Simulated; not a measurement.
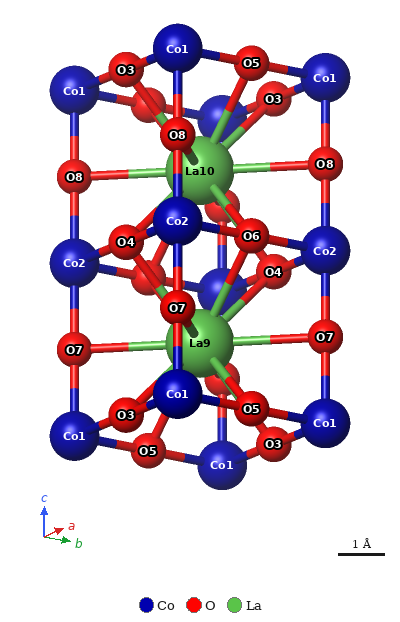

The structure as given in the input (ball-and-stick view of the cell of the calculation, seen at an oblique angle; atoms are numbered from 1 in the order of the input).

# Geometry relaxation, with input and output: LaCoO₃ (part 1 of 3)

LaCoO₃ (10 atoms in the cell), computed with DFT with PBE, PAW plane waves, Ueff = 3.19 eV on Co d, spin-polarised.

The structure is a generated one, with these elements put on the sites of a known structure type; it need not be a known phase. Figures and captions count atoms from 1; the log counts them from 0 in places.

Log:
```
Warning: checkpoint.read: basis.xc_grid differs: saved 1, current 2 (points along each axis for each point of the dense box; where the key is left out runs that use forces, runs that use the stress, dielectric runs by a finite field, finite-displacement phonons, runs of phonons.displacement_patterns under a GGA or a meta-GGA, phonons by method: dfpt, dielectric runs by the response, runs on support functions, runs on PAW files under a meta-GGA or a hybrid on one, runs at kind: all_electron or under a hybrid on a GGA, runs under a text's formulas of a gradient, and runs on PAW files that evaluate rPW86 or Becke's exchange or LYP's correlation can take a finer level, which can go by the root key accuracy; a number is taken as typed: the saved number, typed, holds this deck to the state's level, where the deck is accepted there); the SCF iterates at this deck's level from the saved density; a trajectory continued from that state goes on on another energy surface; basis.xc_grid: 1, typed and accepted, keeps it on the saved one
Co: projections on atomic orbitals take those of the free atom [Ne] 3s2 3p6 3d7 4s2, of charge +0.00 (hamiltonian.pseudopotentials.projection_atoms); the dataset's partial waves leave at most 1.4e-6 of an orbital's norm unspanned inside its sphere
O: projections on atomic orbitals take those of the free atom [He] 2s2 2p4, of charge +0.00 (hamiltonian.pseudopotentials.projection_atoms); the dataset's partial waves leave at most 1.9e-8 of an orbital's norm unspanned inside its sphere
La: projections on atomic orbitals take those of the free atom [Kr 4d10] 4f0 5s2 5p6 5d1 6s2, of charge +0.00 (hamiltonian.pseudopotentials.projection_atoms); the dataset's partial waves leave at most 1.9e-5 of an orbital's norm unspanned inside its sphere
the start keeps a symmetry that the run doesn't impose, so 10 atoms are moved at random by 1.00e-2 Å, to let the relaxation leave a saddle point. relax.escape_saddle: false keeps them in place
Engine: dft, x86_64-unknown-linux-gnu
Pseudopotentials: kind: paw
Pseudopotential: Co, paw, valence charge 17, recommended cutoff 420 eV (normal), Co.paw
Pseudopotential: O, paw, valence charge 6, recommended cutoff 420 eV (normal), O.paw
Pseudopotential: La, paw, valence charge 11, recommended cutoff 420 eV (normal), La.paw
Functional definition: PBE
  parameter kappa = 0.804
  parameter beta = 0.06672455060314922
  exchange = pbe_x(kappa = kappa, mu = beta*pi^2/3)
  correlation = pbe_c(beta = beta)
Crystal: 10 atoms, lattice volume = 125.137 Å³
Basis set: ecut = 420 eV, 2459 PW (Γ), exchange–correlation on 54×54×108 points (8 copies of the dense FFT grid, shifted against one another)
Bands: 60, of which v1, the nominal top of the filled ones, is band 46 counted from 1 (45 counted from 0)
Symmetry: 1 space group operations
k-points: 56 of 108 (time reversal used)
Non-local potential: Co, projectors of the file, l = 0: 3, l = 1: 2, l = 2: 3, l = 3: 1
Non-local potential: O, projectors of the file, l = 0: 2, l = 1: 2, l = 2: 1
Non-local potential: La, projectors of the file, l = 0: 3, l = 1: 2, l = 2: 2, l = 3: 3
PAW form: soft (Blöchl's): semilocal exchange-correlation on the pseudo side does not see the compensation charge
PAW one-centre angular grid: Co, 590 points (default); XC on 64 Gauss nodes
PAW one-centre angular grid: O, 110 points (default); XC on 64 Gauss nodes
PAW one-centre angular grid: La, 590 points (default); XC on 64 Gauss nodes
Initial density: read from a saved state, or passed on in memory by an earlier SCF of this step, an earlier step, the calling program or the single point that the run made first
Starting moments: Σ|m| = 8 μB on 2 of 10 sites; this step starts from the density that it was given
Initial wavefunctions: pseudopotential atomic-orbital guess
Functional: x = pbe(κ = 0.804, μ = 0.2195149727645171), c = pbe(β = 0.06672455060314922)
iter 1 solved again at ethr=6.19e-5 eV; its pass at ethr=3.10e-3 eV (dr2=5.70e-2 eV) is discarded
SCF iter   1: F=—  HF=-26159.478551 eV  |F-HF|=—  |Δ(HF+E_count)|=         —  Δρ=1.97e-2 (↑1.09e-2 ↓1.97e-2)  dr2=5.62e-2  dr2_m=1.00e-1  M=4.001 μB ∫|m|=4.867 μB  β_m=0.30  ethr=6.19e-5  ⟨swp⟩=1.7  Hψ=29435  notcnv=0
preconditioner: auto → Resta (q_TF=auto, 2.592 Å⁻¹)  ε∞=8.6  [insulator: Δε(μ)=0.447 eV  Ē_g=10.207 eV  σ=0.046 eV  W_gap=0.76  n_scr=38 (ndim 8)  ℏωp=28.2 eV  f_vac=0.003  D(μ)=1.53/eV (n_scr^D=2)  ε∞_Penn≈8.6]
spin=Collinear: Resta preconditioning applied to the charge; magnetization (m = ρ↑ − ρ↓) channel mixes plain (no charge-response kernel on spin).
SCF iter   2: F=—  HF=-26159.905490 eV  |F-HF|=—  |Δ(HF+E_count)|=   4.27e-1  Δρ=1.39e-2 (↑7.67e-3 ↓1.39e-2)  dr2=2.60e-2  dr2_m=4.91e-2  M=4.001 μB ∫|m|=4.863 μB  β_m=0.30  ethr=6.11e-5  ⟨swp⟩=2.1  Hψ=10160  notcnv=0
SCF iter   3: F=—  HF=-26160.253386 eV  |F-HF|=—  |Δ(HF+E_count)|=   3.48e-1  Δρ=6.26e-3 (↑3.85e-3 ↓6.26e-3)  dr2=2.02e-3  dr2_m=2.50e-2  M=4.001 μB ∫|m|=4.857 μB  β_m=1.00  ethr=2.82e-5  ⟨swp⟩=2.1  Hψ=12263  notcnv=0
SCF iter   4: F=—  HF=-26160.476098 eV  |F-HF|=—  |Δ(HF+E_count)|=   2.23e-1  Δρ=4.63e-4 (↑3.24e-4 ↓4.63e-4)  dr2=2.22e-4  dr2_m=4.27e-5  M=4.001 μB ∫|m|=4.854 μB  β_m=1.00  ethr=2.20e-6  ⟨swp⟩=2.1  Hψ=13448  notcnv=0
SCF iter   5: F=—  HF=-26160.476798 eV  |F-HF|=—  |Δ(HF+E_count)|=   7.01e-4  Δρ=2.18e-4 (↑1.82e-4 ↓2.18e-4)  dr2=5.74e-5  dr2_m=8.86e-6  M=4.002 μB ∫|m|=4.853 μB  β_m=0.30  ethr=2.41e-7  ⟨swp⟩=2.0  Hψ=10753  notcnv=0
Mixer restart at iter 5: flushing history
spin-set hold released at iteration 5 (site moments contracting): the magnetisation degrees of freedom join the quasi-Newton model from the next iteration; the mixer history was flushed
SCF iter   6: F=—  HF=-26160.476948 eV  |F-HF|=—  |Δ(HF+E_count)|=   1.50e-4  Δρ=2.26e-4 (↑1.55e-4 ↓2.26e-4)  dr2=3.47e-5  dr2_m=1.71e-5  M=4.002 μB ∫|m|=4.853 μB  β_m=0.41  ethr=6.23e-8  ⟨swp⟩=1.5  Hψ=7403  notcnv=0
SCF iter   7: F=—  HF=-26160.477262 eV  |F-HF|=—  |Δ(HF+E_count)|=   3.14e-4  Δρ=2.62e-4 (↑1.53e-4 ↓2.62e-4)  dr2=3.87e-5  dr2_m=3.07e-5  M=4.002 μB ∫|m|=4.852 μB  β_m=0.82  ethr=3.78e-8  ⟨swp⟩=2.0  Hψ=11878  notcnv=0
SCF iter   8: F=—  HF=-26160.477437 eV  |F-HF|=—  |Δ(HF+E_count)|=   1.75e-4  Δρ=2.77e-4 (↑2.38e-4 ↓2.77e-4)  dr2=1.42e-4  dr2_m=2.60e-5  M=4.002 μB ∫|m|=4.852 μB  β_m=0.45  ethr=3.78e-8  ⟨swp⟩=2.0  Hψ=11872  notcnv=0
SCF iter   9: F=—  HF=-26160.477542 eV  |F-HF|=—  |Δ(HF+E_count)|=   1.05e-4  Δρ=1.93e-4 (↑7.55e-5 ↓1.93e-4)  dr2=2.96e-5  dr2_m=8.75e-6  M=4.002 μB ∫|m|=4.852 μB  β_m=0.81  ethr=3.78e-8  ⟨swp⟩=2.0  Hψ=11874  notcnv=0
SCF iter  10: F=—  HF=-26160.477648 eV  |F-HF|=—  |Δ(HF+E_count)|=   1.06e-4  Δρ=1.69e-4 (↑7.70e-5 ↓1.69e-4)  dr2=2.37e-5  dr2_m=6.90e-6  M=4.002 μB ∫|m|=4.852 μB  β_m=0.52  ethr=3.22e-8  ⟨swp⟩=2.0  Hψ=11872  notcnv=0
SCF iter  11: F=—  HF=-26160.477743 eV  |F-HF|=—  |Δ(HF+E_count)|=   9.44e-5  Δρ=1.40e-4 (↑6.29e-5 ↓1.40e-4)  dr2=1.49e-5  dr2_m=4.97e-6  M=4.002 μB ∫|m|=4.852 μB  β_m=0.51  ethr=2.57e-8  ⟨swp⟩=2.0  Hψ=11876  notcnv=0
SCF iter  12: F=—  HF=-26160.477850 eV  |F-HF|=—  |Δ(HF+E_count)|=   1.07e-4  Δρ=1.17e-4 (↑2.38e-5 ↓1.17e-4)  dr2=5.45e-6  dr2_m=3.84e-6  M=4.002 μB ∫|m|=4.852 μB  β_m=0.98  ethr=1.62e-8  ⟨swp⟩=2.0  Hψ=11880  notcnv=0
SCF iter  13: F=—  HF=-26160.477998 eV  |F-HF|=—  |Δ(HF+E_count)|=   1.48e-4  Δρ=1.10e-4 (↑5.47e-5 ↓1.10e-4)  dr2=9.42e-6  dr2_m=3.16e-6  M=4.001 μB ∫|m|=4.852 μB  β_m=0.54  ethr=5.93e-9  ⟨swp⟩=2.5  Hψ=12643  notcnv=0
SCF iter  14: F=—  HF=-26160.478112 eV  |F-HF|=—  |Δ(HF+E_count)|=   1.14e-4  Δρ=8.96e-5 (↑2.09e-5 ↓8.96e-5)  dr2=2.16e-6  dr2_m=2.63e-6  M=4.001 μB ∫|m|=4.852 μB  β_m=0.15  ethr=5.93e-9  ⟨swp⟩=2.5  Hψ=12402  notcnv=0
SCF iter  15: F=—  HF=-26160.478205 eV  |F-HF|=—  |Δ(HF+E_count)|=   9.37e-5  Δρ=8.03e-5 (↑1.27e-5 ↓8.03e-5)  dr2=1.44e-6  dr2_m=1.99e-6  M=4.001 μB ∫|m|=4.852 μB  β_m=0.33  ethr=2.35e-9  ⟨swp⟩=2.5  Hψ=13056  notcnv=0
SCF iter  16: F=—  HF=-26160.478367 eV  |F-HF|=—  |Δ(HF+E_count)|=   1.61e-4  Δρ=5.57e-5 (↑1.90e-5 ↓5.57e-5)  dr2=1.43e-6  dr2_m=8.61e-7  M=4.001 μB ∫|m|=4.852 μB  β_m=0.55  ethr=1.56e-9  ⟨swp⟩=3.2  Hψ=17238  notcnv=0
SCF iter  17: F=—  HF=-26160.478448 eV  |F-HF|=—  |Δ(HF+E_count)|=   8.10e-5  Δρ=8.87e-5 (↑2.55e-5 ↓8.87e-5)  dr2=3.40e-6  dr2_m=2.46e-6  M=4.001 μB ∫|m|=4.853 μB  β_m=0.72  ethr=1.55e-9  ⟨swp⟩=3.5  Hψ=17485  notcnv=0  recentre
SCF iter  18: F=—  HF=-26160.478444 eV  |F-HF|=—  |Δ(HF+E_count)|=   3.29e-6  Δρ=9.79e-5 (↑3.24e-5 ↓9.79e-5)  dr2=5.57e-6  dr2_m=2.75e-6  M=4.001 μB ∫|m|=4.853 μB  β_m=0.86  ethr=1.55e-9  ⟨swp⟩=2.1  Hψ=11877  notcnv=0
SCF iter  19: F=—  HF=-26160.478458 eV  |F-HF|=—  |Δ(HF+E_count)|=   1.37e-5  Δρ=7.45e-5 (↑7.45e-5 ↓5.11e-5)  dr2=1.32e-5  dr2_m=6.67e-7  M=4.001 μB ∫|m|=4.852 μB  β_m=0.87  ethr=1.55e-9  ⟨swp⟩=2.2  Hψ=11900  notcnv=0
SCF iter  20: F=—  HF=-26160.478462 eV  |F-HF|=—  |Δ(HF+E_count)|=   3.80e-6  Δρ=6.26e-5 (↑6.26e-5 ↓4.51e-5)  dr2=9.58e-6  dr2_m=6.77e-7  M=4.001 μB ∫|m|=4.852 μB  β_m=0.66  ethr=1.55e-9  ⟨swp⟩=2.5  Hψ=12777  notcnv=0
SCF iter  21: F=—  HF=-26160.478461 eV  |F-HF|=—  |Δ(HF+E_count)|=   6.61e-7  Δρ=1.40e-5 (↑1.31e-5 ↓1.40e-5)  dr2=3.03e-7  dr2_m=9.07e-8  M=4.001 μB ∫|m|=4.852 μB  β_m=0.83  ethr=1.55e-9  ⟨swp⟩=2.0  Hψ=11775  notcnv=0
SCF iter  22: F=—  HF=-26160.478462 eV  |F-HF|=—  |Δ(HF+E_count)|=   4.09e-7  Δρ=1.74e-5 (↑1.15e-5 ↓1.74e-5)  dr2=5.76e-7  dr2_m=4.93e-8  M=4.001 μB ∫|m|=4.852 μB  β_m=0.83  ethr=3.30e-10  ⟨swp⟩=2.0  Hψ=11927  notcnv=0
SCF iter  23: F=—  HF=-26160.478462 eV  |F-HF|=—  |Δ(HF+E_count)|=   1.92e-8  Δρ=9.21e-6 (↑4.81e-6 ↓9.21e-6)  dr2=6.92e-8  dr2_m=2.72e-8  M=4.001 μB ∫|m|=4.852 μB  β_m=0.92  ethr=1.09e-10  ⟨swp⟩=7.2  Hψ=45258  notcnv=0
SCF iter  24: F=-26160.478462 eV  HF=-26160.478462 eV  |F-HF|=1.76e-8  |Δ(HF+E_count)|=   3.52e-7  Δρ=6.14e-6 (↑2.67e-6 ↓6.14e-6)  dr2=2.63e-8  dr2_m=1.13e-8  M=4.001 μB ∫|m|=4.852 μB  ethr=7.53e-11  ⟨swp⟩=8.9  Hψ=44431  notcnv=0
SCF 1 converged in 24 iterations: F = -26160.478462 eV  dr2 = 2.63e-8
  Residual-converged pass: ⟨swp⟩=1.0  Hψ=7169  notcnv=0  max |occ|·‖R‖ = 7.1e-9 eV (tolerance 1.0e-8 eV)  dr2=2.63e-8  dr2_m=1.13e-8  dr2_onsite=5.42e-8  max |Δocc| = 4.4e-12
  greatest PAW one-centre occupation: 1.002 electrons in one spin orbital (limit 2), on the Co atom at site 1 (counted from 0), in its partial waves of l = 1
Initial density: handed on by an earlier stage of this run
Initial wavefunctions: those handed on with the density
iter 1 solved again at ethr=4.76e-6 eV; its pass at ethr=3.10e-3 eV (dr2=4.38e-3 eV) is discarded
SCF iter   1: F=—  HF=-26160.471561 eV  |F-HF|=—  |Δ(HF+E_count)|=         —  Δρ=3.45e-3 (↑2.88e-3 ↓3.45e-3)  dr2=4.41e-3  dr2_m=8.21e-3  M=4.001 μB ∫|m|=4.851 μB  β_m=0.30  ethr=4.76e-6  ⟨swp⟩=2.1  Hψ=29043  notcnv=0
preconditioner: auto → Resta (q_TF=auto, 2.592 Å⁻¹)  ε∞=8.6  [insulator: Δε(μ)=0.425 eV  Ē_g=10.207 eV  σ=0.046 eV  W_gap=0.73  n_scr=38 (ndim 8)  ℏωp=28.2 eV  f_vac=0.000  D(μ)=1.52/eV (n_scr^D=2)  ε∞_Penn≈8.6]
spin=Collinear: Resta preconditioning applied to the charge; magnetization (m = ρ↑ − ρ↓) channel mixes plain (no charge-response kernel on spin).
SCF iter   2: F=—  HF=-26160.473345 eV  |F-HF|=—  |Δ(HF+E_count)|=   1.78e-3  Δρ=2.47e-3 (↑1.92e-3 ↓2.47e-3)  dr2=1.51e-3  dr2_m=3.97e-3  M=4.001 μB ∫|m|=4.851 μB  β_m=0.56  ethr=4.76e-6  ⟨swp⟩=1.3  Hψ=6769  notcnv=0
SCF iter   3: F=—  HF=-26160.475856 eV  |F-HF|=—  |Δ(HF+E_count)|=   2.51e-3  Δρ=1.82e-3 (↑1.82e-3 ↓9.36e-4)  dr2=7.08e-3  dr2_m=5.57e-4  M=4.001 μB ∫|m|=4.851 μB  β_m=0.44  ethr=1.64e-6  ⟨swp⟩=2.0  Hψ=12324  notcnv=0
SCF iter   4: F=—  HF=-26160.475289 eV  |F-HF|=—  |Δ(HF+E_count)|=   5.68e-4  Δρ=1.50e-4 (↑9.22e-5 ↓1.50e-4)  dr2=4.93e-5  dr2_m=4.37e-6  M=4.001 μB ∫|m|=4.851 μB  β_m=0.47  ethr=1.64e-6  ⟨swp⟩=2.0  Hψ=12321  notcnv=0
SCF iter   5: F=—  HF=-26160.475277 eV  |F-HF|=—  |Δ(HF+E_count)|=   1.14e-5  Δρ=7.44e-5 (↑6.59e-5 ↓7.44e-5)  dr2=1.27e-5  dr2_m=2.83e-6  M=4.001 μB ∫|m|=4.851 μB  β_m=0.73  ethr=5.36e-8  ⟨swp⟩=2.4  Hψ=9536  notcnv=0
SCF iter   6: F=—  HF=-26160.475280 eV  |F-HF|=—  |Δ(HF+E_count)|=   3.08e-6  Δρ=4.87e-5 (↑4.87e-5 ↓3.73e-5)  dr2=5.48e-6  dr2_m=2.56e-7  M=4.001 μB ∫|m|=4.851 μB  β_m=0.64  ethr=1.38e-8  ⟨swp⟩=2.0  Hψ=10886  notcnv=0
SCF iter   7: F=—  HF=-26160.475280 eV  |F-HF|=—  |Δ(HF+E_count)|=   4.38e-7  Δρ=2.66e-5 (↑2.66e-5 ↓1.94e-5)  dr2=1.53e-6  dr2_m=1.51e-7  M=4.001 μB ∫|m|=4.851 μB  β_m=0.66  ethr=5.96e-9  ⟨swp⟩=2.0  Hψ=10419  notcnv=0
SCF iter   8: F=—  HF=-26160.475280 eV  |F-HF|=—  |Δ(HF+E_count)|=   1.45e-7  Δρ=1.39e-5 (↑1.39e-5 ↓1.16e-5)  dr2=4.17e-7  dr2_m=5.63e-8  M=4.001 μB ∫|m|=4.851 μB  β_m=0.83  ethr=1.66e-9  ⟨swp⟩=2.2  Hψ=9158  notcnv=0
SCF iter   9: F=—  HF=-26160.475281 eV  |F-HF|=—  |Δ(HF+E_count)|=   3.53e-7  Δρ=9.90e-6 (↑8.74e-6 ↓9.90e-6)  dr2=2.45e-7  dr2_m=3.09e-8  M=4.001 μB ∫|m|=4.851 μB  β_m=0.92  ethr=4.53e-10  ⟨swp⟩=2.0  Hψ=9795  notcnv=0
SCF iter  10: F=—  HF=-26160.475281 eV  |F-HF|=—  |Δ(HF+E_count)|=   3.68e-7  Δρ=1.76e-5 (↑1.76e-5 ↓1.45e-5)  dr2=8.42e-7  dr2_m=3.24e-8  M=4.001 μB ∫|m|=4.851 μB  β_m=0.90  ethr=2.66e-10  ⟨swp⟩=2.1  Hψ=11739  notcnv=0  recentre
SCF iter  11: F=-26160.475281 eV  HF=-26160.475282 eV  |F-HF|=3.09e-8  |Δ(HF+E_count)|=   6.51e-7  Δρ=7.64e-6 (↑5.40e-6 ↓7.64e-6)  dr2=9.06e-8  dr2_m=1.64e-8  M=4.001 μB ∫|m|=4.851 μB  ethr=1.09e-10  ⟨swp⟩=7.4  Hψ=46088  notcnv=0
SCF 2 converged in 11 iterations: F = -26160.475281 eV  dr2 = 9.06e-8
[... from here on the iterations of each SCF are left out, up to the last one ...]
relax step   1: F+E_penalty+E_count = -26160.47528149 eV  Δ(F+E_penalty+E_count) = +0.000e0 eV  max|allowed force component| = 1.748e-1 eV/Å  Δτ_max = 0.0000 Å  P = -10.353 GPa  Ω = 125.137 Å³  (11 SCF iters, dr2 threshold 1.00e-7 eV, accepted)
```

Cost: the run behind this (10 atoms in its input) needed 32 min of wall time on 2 threads of Intel Xeon Platinum 8488C (Sapphire Rapids). Launch command: `dft run input.yaml --threads 2 --pin off --max-ram 4096MiB --backend cpu --events-out ev --progress --plain --runs-dir out`. The host was shared, and the program was a development build.
